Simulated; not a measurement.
**GW calculation, with input and output: MgSe**

The run: GW calculation of MgSe (F-43m, 2 atoms in the cell). Method and program: G0W0 on PBE, plane waves, PAW, no spin polarisation.

The structure was built on a prototype by a generator. The geometry comes from this level: r2SCAN. It belongs to a series of runs on one base structure; here: bands and screening cutoff. Figures and captions count atoms from 1; the log counts them from 0 in places.

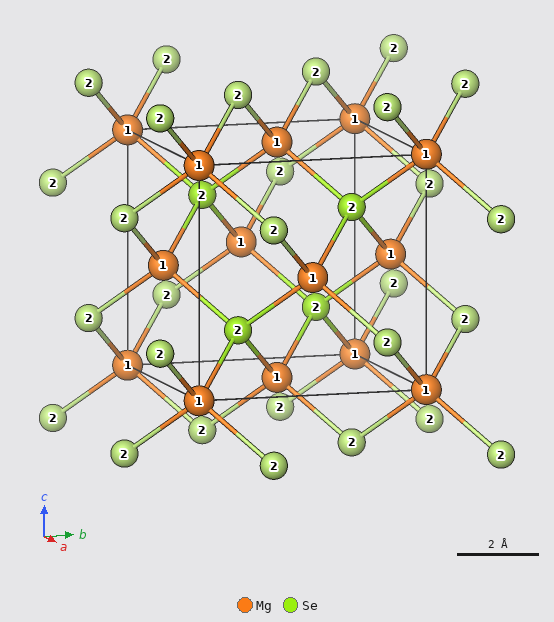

The structure as given in the input (ball-and-stick view of the cell 4 times as large as that of the calculation, set on its symmetry axes, seen slightly off an axis; neighbours outside the cell are drawn fainter; atoms are numbered from 1 in the order of the input). Near neighbours in the crystal (not all of them lie inside the picture): Mg has 4 Se at 2.58 Å; Se has 4 Mg at 2.58 Å.

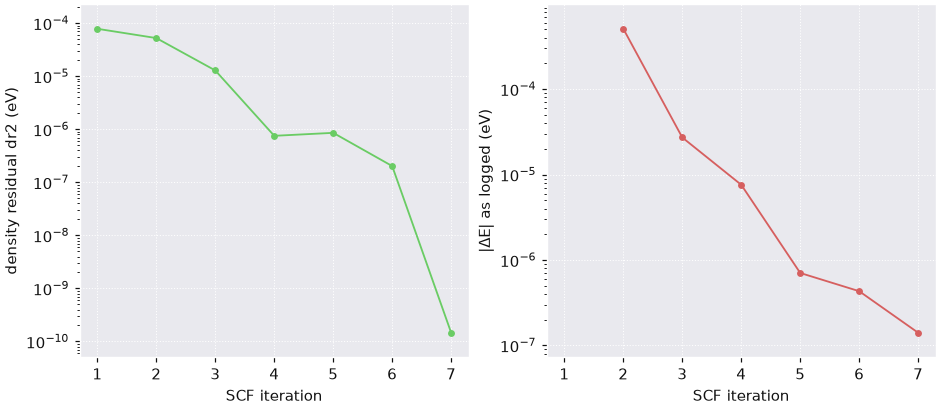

Convergence of the self-consistent field: density residual dr2 and size of the energy change against the SCF iteration. The residual falls almost steadily, with no more than small rises.

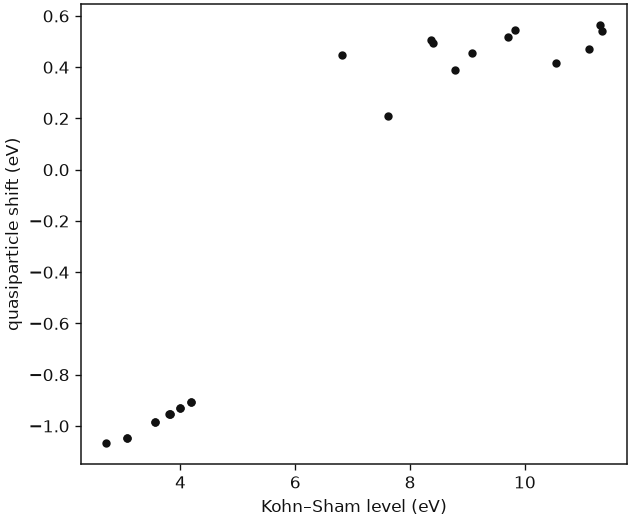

Quasiparticle corrections (linearised) against the Kohn–Sham levels, for the bands and k-points computed. On this mesh the gap goes from 2.64 to 3.98 eV.

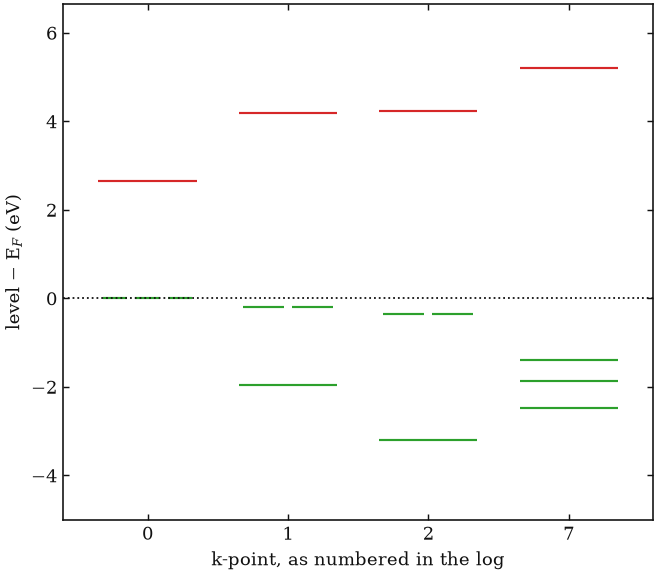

Kohn–Sham levels near the Fermi level (dotted) at the few k-points that the log prints; levels within 0.02 eV of each other stand side by side. Among these points the highest filled and lowest empty levels are 2.64 eV apart, which is the gap on the mesh.

The input that produced these results follows, with the program's output.

## Input file
```yaml
crystal:
  lattice:
    - [0.0, 2.9735414852, 2.9735414852]
    - [2.9735414852, 0.0, 2.9735414852]
    - [2.9735414852, 2.9735414852, 0.0]
  atoms:
    - { symbol: Mg, position: [0.0, 0.0, 0.0] }
    - { symbol: Se, position: [0.25, 0.25, 0.25] }
kpoints:
  mp_grid: { grid: [4, 4, 4] }
hamiltonian:
  xc: pbe
scf:
  occupations: { method: fixed }
gw:
  n_empty_bands: 85
  ecut_chi: 80
  qp_bands: [v2, c2]
  qp_kpoints: band_edges
  screening: { model: contour_deformation }
```

Launch command:
```bash
dft run input.yaml --threads 2 --pin off --max-ram 3686MiB --backend cpu --events-out ev --progress --plain --runs-dir out
```

## What the program printed
```
Engine: dft, aarch64-unknown-linux-gnu
Pseudopotentials: kind: paw
Pseudopotential: Mg, paw, valence charge 10, recommended cutoff 420 eV (normal), Mg.paw
Pseudopotential: Se, paw, valence charge 16, recommended cutoff 420 eV (normal), Se.paw
Functional definition: PBE
  parameter kappa = 0.804
  parameter beta = 0.06672455060314922
  exchange = pbe_x(kappa = kappa, mu = beta*pi^2/3)
  correlation = pbe_c(beta = beta)
Crystal: 2 atoms, lattice volume = 52.584 Å³
Basis set: ecut = 420 eV, 965 PW (Γ)
Bands: 17, of which v1, the nominal top of the filled ones, is band 13 counted from 1 (12 counted from 0)
Symmetry: 24 space group operations
Space group: F-43m (ITA 216), of the structure as read, at distance tolerance 3.7e-5 Å
k-points: 8 of 64 (time reversal used)
Non-local potential: Mg, projectors of the file, l = 0: 3, l = 1: 2, l = 2: 1
Non-local potential: Se, projectors of the file, l = 0: 2, l = 1: 2, l = 2: 3, l = 3: 1
PAW form: soft (Blöchl's): semilocal exchange-correlation on the pseudo side does not see the compensation charge
PAW one-centre angular grid: Mg, 110 points (default); XC on 64 Gauss nodes
PAW one-centre angular grid: Se, 590 points (default); XC on 64 Gauss nodes
Initial density: superposition of atomic densities (neutral atoms: chi_scale 0, normalization atom), corrected by the library's trained network
Initial wavefunctions: pseudopotential atomic-orbital guess
Functional: x = pbe(κ = 0.804, μ = 0.2195149727645171), c = pbe(β = 0.06672455060314922)
SCF iter   1: F=—  HF=-7395.367111 eV  |F-HF|=—  |Δ(HF+E_count)|=         —  Δρ=4.84e-4  dr2=7.87e-5  ethr=1.77e-3  ⟨swp⟩=4.9  Hψ=590  notcnv=0  defer=11
preconditioner: auto → none  [insulator: Δε(μ)=2.640 eV  Ē_g=10.625 eV  n_scr=14 (ndim 8)  ℏωp=14.5 eV  f_vac=0.120  ε∞_Penn≈2.9]
SCF iter   2: F=—  HF=-7395.366602 eV  |F-HF|=—  |Δ(HF+E_count)|=   5.09e-4  Δρ=3.03e-4  dr2=5.26e-5  ethr=3.03e-7  ⟨swp⟩=3.0  Hψ=347  notcnv=0  defer=13
SCF iter   3: F=—  HF=-7395.366575 eV  |F-HF|=—  |Δ(HF+E_count)|=   2.72e-5  Δρ=1.85e-4  dr2=1.29e-5  ethr=2.02e-7  ⟨swp⟩=2.2  Hψ=219  notcnv=0  defer=13
SCF iter   4: F=—  HF=-7395.366567 eV  |F-HF|=—  |Δ(HF+E_count)|=   7.60e-6  Δρ=5.29e-5  dr2=7.55e-7  ethr=4.94e-8  ⟨swp⟩=2.0  Hψ=253  notcnv=0  defer=15
SCF iter   5: F=—  HF=-7395.366568 eV  |F-HF|=—  |Δ(HF+E_count)|=   7.06e-7  Δρ=4.11e-5  dr2=8.59e-7  ethr=2.91e-9  ⟨swp⟩=2.0  Hψ=192  notcnv=0  defer=15
SCF iter   6: F=—  HF=-7395.366568 eV  |F-HF|=—  |Δ(HF+E_count)|=   4.32e-7  Δρ=2.06e-5  dr2=2.03e-7  ethr=2.91e-9  ⟨swp⟩=3.0  Hψ=242  notcnv=0  defer=15
SCF iter   7: F=-7395.366567 eV  HF=-7395.366567 eV  |F-HF|=9.19e-11  |Δ(HF+E_count)|=   1.41e-7  Δρ=6.72e-7  dr2=1.46e-10  ethr=3.85e-10  ⟨swp⟩=6.6  Hψ=535  notcnv=0
SCF 1 converged in 7 iterations: F = -7395.366567 eV  dr2 = 1.46e-10
  greatest PAW one-centre occupation: 1.000 electrons in one spin orbital (limit 2), on the Mg atom at site 0 (counted from 0), in its partial waves of l = 0
NSCF: frozen V_eff on 8 k-points
G₀W₀ screening: q 1/8
G₀W₀ screening: q 2/8 (q-point 5)
G₀W₀ screening: q 3/8 (q-point 6)
G₀W₀ screening: q 4/8 (q-point 2)
G₀W₀ screening: q 5/8 (q-point 4)
G₀W₀ screening: q 6/8 (q-point 8)
G₀W₀ screening: q 7/8 (q-point 3)
G₀W₀ screening: q 8/8 (q-point 7)
G₀W₀ self-energy: k 1/6
G₀W₀ self-energy: k 2/6
G₀W₀ self-energy: k 3/6
G₀W₀ self-energy: k 4/6
G₀W₀ self-energy: k 5/6
G₀W₀ self-energy: k 6/6
NSCF: frozen V_eff on 1 k-points
SCF converged after 7 iterations
Free energy (F): -7395.366567 eV
Harris-Foulkes:  -7395.366567 eV  (|F-HF|=9.19e-11)
Internal energy: -7395.366567 eV  (E = F + TS)
E sigma→0 (E₀):  -7395.366567 eV
Fermi energy:    4.178251 eV
--- Per-component energies (eV) ---
  E_band       = -772.622573
  E_kinetic    = 195.916118
  E_local      = -4409.471559  (includes V_loc(G=0)·N_el)
  E_nonlocal   = -501.295063
  E_hartree    = 1943.515751
  E_xc         = -134.136900
  E_vxc        = -136.798916  (∫ρ·V_xc dr)
  E_paw        = -2203.186009  (= ΣΔE_a)
  E_vpaw       = 191.996526  (= ΣTr[D̂ρ^β])
  E_aug_tail   = -0.000583  (compensation charges beyond the density's cutoff)
  E_ewald      = -2286.708323
  E_smearing   = -0.000000  (= −TS)
  E_closure    = 0.000000  (closes the sum)
  Σ components = -7395.366567   (vs F -7395.366567, Δ=0.00e0)
--- Band table (eV; the first three rows and the last of 8) ---
  k-point 0: bands = ["-70.2130", "-41.3171", "-41.3171", "-41.3171", "-41.3127", "-41.3127", "-36.9669", "-36.9669", "-36.9669", "-7.4235", "4.1783", "4.1783", "4.1783", "6.8194", "11.3001", "11.3001", "11.3001"]
  k-point 1: bands = ["-70.2130", "-41.3170", "-41.3170", "-41.3169", "-41.3127", "-41.3127", "-36.9678", "-36.9671", "-36.9671", "-7.1624", "2.2108", "3.9838", "3.9838", "8.3561", "11.3439", "11.5581", "11.5581"]
  k-point 2: bands = ["-70.2130", "-41.3170", "-41.3170", "-41.3168", "-41.3127", "-41.3127", "-36.9687", "-36.9673", "-36.9673", "-6.8635", "0.9793", "3.8142", "3.8142", "8.4047", "11.1147", "11.1147", "12.3560"]
  k-point 7: bands = ["-70.2130", "-41.3169", "-41.3168", "-41.3167", "-41.3128", "-41.3127", "-36.9685", "-36.9679", "-36.9677", "-6.6747", "1.7042", "2.3081", "2.7886", "9.3806", "11.3112", "11.7171", "11.8891"]
--- G₀W₀: contour deformation, 6 samples at zero and on the imaginary axis and 2 off it, 64 q-points, 85 empty bands' worth ---
  eigenvalues of the whole cell's RPA ε∞ on this k-mesh (on a slab, of 1 + 4πα/V) = 4.9668, 4.9668, 4.9668; static W/v taken at q = 0 is 0.201336
  bands read: the sum over 98 bands ends inside a degenerate multiplet in 2 slots, whose members it reads at an even weight; the widest, k=0: bands 98 to 100 (counted from 1) at 1/3 each
  gw.qp_kpoints: band_edges: 6 of 8 stored k-points solved, in 1 pass; an edge of the gap read off the rows below is read off those points alone
    valence top: of the k-points left out ik 4 came nearest to being solved in a further pass, in band 13 (counted from 1, as in the quasiparticle table): it holds the edge there only if its correction is more favourable than any solved in that band by at least 0.769 eV; those differ by 0.134 eV
    conduction bottom: of the k-points left out ik 4 came nearest to being solved in a further pass, in band 14 (counted from 1, as in the quasiparticle table): it holds the edge there only if its correction is more favourable than any solved in that band by at least 1.748 eV; those differ by 0.305 eV
    ik  band        ε_KS         Σx   Σc(E_QP)       V_xc       Z   E_QP_lin       E_QP  E_QP is
     0    12      4.1783   -17.4886     2.0416   -14.5554  0.7707     3.2734     3.2867  root
     0    13      4.1783   -17.4886     2.0416   -14.5554  0.7707     3.2734     3.2867  root
     0    14      6.8194    -6.6506    -3.3964   -10.4932  0.8058     7.2682     7.2657  root
     0    15     11.3001    -5.2693    -4.0763    -9.9039  0.7838    11.8642    11.8584  root
     1    12      3.9838   -17.3844     2.0878   -14.3818  0.7690     3.0547     3.0691  root
     1    13      3.9838   -17.3844     2.0878   -14.3818  0.7690     3.0547     3.0691  root
     1    14      8.3561    -6.6883    -3.5845   -10.7750  0.7989     8.8619     8.8584  root
     1    15     11.3439    -6.1088    -4.0935   -10.7386  0.7747    11.8861    11.8802  root
     2    12      3.8142   -17.3426     2.1449   -14.2610  0.7673     2.8619     2.8775  root
     2    13      3.8142   -17.3426     2.1449   -14.2610  0.7673     2.8619     2.8775  root
     2    14      8.4047    -5.8881    -3.6239   -10.0040  0.8020     8.9002     8.8968  root
     2    15     11.1147    -4.5131    -3.9874    -8.9692  0.7870    11.5873    11.5834  root
     3    12      3.5633   -17.0137     2.1846   -13.8615  0.7655     2.5786     2.5958  root
     3    13      3.5633   -17.0137     2.1846   -13.8615  0.7655     2.5786     2.5958  root
     3    14      8.7816    -5.9209    -3.5628    -9.8711  0.7966     9.1712     9.1690  root
     3    15      9.8295    -5.6003    -3.8411    -9.9832  0.7943    10.3760    10.3714  root
     5    12      2.7049   -16.2637     2.3750   -12.8451  0.7570     1.6381     1.6613  root
     5    13      3.7926   -17.2782     2.1327   -14.2089  0.7674     2.8405     2.8561  root
     5    14      9.7079    -5.4912    -3.8608    -9.8642  0.7938    10.2243    10.2200  root
     5    15     10.5378    -5.6668    -3.9231   -10.0047  0.7802    10.9560    10.9526  root
     6    12      3.0755   -16.8215     2.3463   -13.4494  0.7602     2.0287     2.0497  root
     6    13      3.0755   -16.8215     2.3463   -13.4494  0.7602     2.0287     2.0497  root
     6    14      7.6149    -4.0206    -3.3711    -7.5989  0.8070     7.8226     7.8220  root
     6    15      9.0726    -5.1982    -3.6187    -9.2711  0.8020     9.5298     9.5269  root
```

## Summary

- outcome: converged
- space group (tolerance 0.01 Å): F-43m (216)
- electrons treated: 26
- free energy: −7395.3666 eV
- Fermi energy: 4.178 eV
- gap on the k-point mesh: 2.64 eV
- quasiparticle gap on the mesh: 3.98 eV
- hardware: 2 threads of Arm Neoverse V1, 24 GiB of memory available, shared host
- wall time: 7.7 s (CPU time 14 s)
- peak memory: 0.33 GiB

## Notes

The GW levels are not extrapolated in basis or mesh.
